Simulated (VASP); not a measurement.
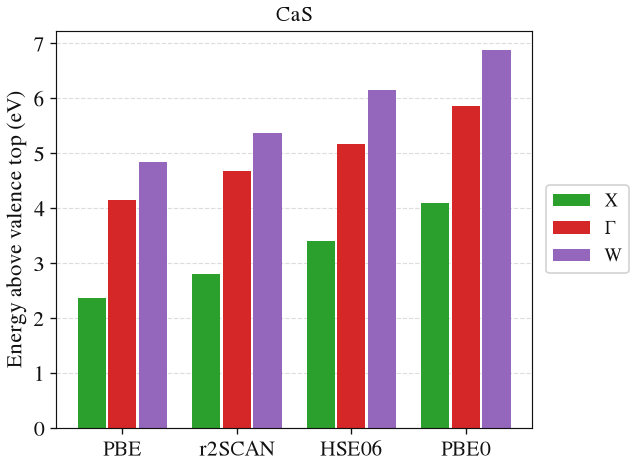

Lowest conduction level at each named k point, counted from the valence-band top at Γ, by several methods on one cell of rocksalt CaS, space group Fm-3m, 2 atoms in the primitive cell, relaxed with r2SCAN; cubic a = 5.696 Å. All runs are without spin-orbit coupling and carry no moments.

```csv
method,program,X (eV),Γ (eV),W (eV)
PBE,VASP,2.36,4.14,4.83
r2SCAN,VASP,2.80,4.67,5.36
HSE06,VASP,3.40,5.17,6.15
PBE0,VASP,4.10,5.86,6.88
```

One method is left out: G0W0@PBE. Predict its row. It was run as: PBE, VASP PAW GW set, 4×4×4 k mesh, 400 eV cutoff, Gaussian smearing of 0.01 eV (VASP), G0W0 with empty bands 137, screening cutoff 120 eV and frequency points 64.

Answer. It starts from PBE, whose row gives 2.36 eV at X. G0W0@PBE gives 4.13 eV at X, 5.46 eV at Γ and 7.01 eV at W, which is +1.77 eV from PBE at X.

Does G0W0@PBE shift these levels rigidly from PBE?

Answer. The shifts are +1.77 eV at X, +1.32 eV at Γ and +2.18 eV at W, and at points that aren't plotted +1.24 eV (L): over the named points that both runs hold, a spread of 0.94 eV on a mean of 1.63 eV, so one shift doesn't describe them.

How do the methods rank at X?

Answer. From low to high: PBE 2.36, r2SCAN 2.80, HSE06 3.40, PBE0 4.10, G0W0@PBE 4.13 eV. Too close to rank are PBE0 against G0W0@PBE (different potentials, meshes and cutoffs).

Settings. PBE: VASP PAW recommended PBE set, 8×8×8 k mesh, 520 eV cutoff, Fermi-Dirac smearing of 0.02 eV (VASP 6.6.1). r2SCAN: VASP PAW recommended PBE set, 8×8×8 k mesh, 520 eV cutoff, Gaussian smearing of 0.01 eV (VASP). HSE06: VASP PAW recommended PBE set, 6×6×6 k mesh, 520 eV cutoff, Gaussian smearing of 0.01 eV (VASP 6.6.1). PBE0: VASP PAW recommended PBE set, 6×6×6 k mesh, 520 eV cutoff, Gaussian smearing of 0.01 eV (VASP 6.6.1).

These are five of the 7 methods that were run on this cell. r2SCAN, HSE06 and PBE0: the PAW data sets were made with another functional. LDA, GGA and most meta-GGA functionals understate gaps. G0W0@PBE: the k mesh is coarse, so the values aren't converged. The GW values are at finite bands, cutoffs and mesh, short of the basis limit.

Wall-clock times with 2 atoms in the input, where recorded: PBE0 single point, 39 min; HSE06 single point, 42 min. They ran on one MPI rank of Intel Xeon Platinum 8488C. Launch command: `mpirun -np 1 vasp_std`. Each time covers all that its run computed. The hosts were shared, so the times are rough.
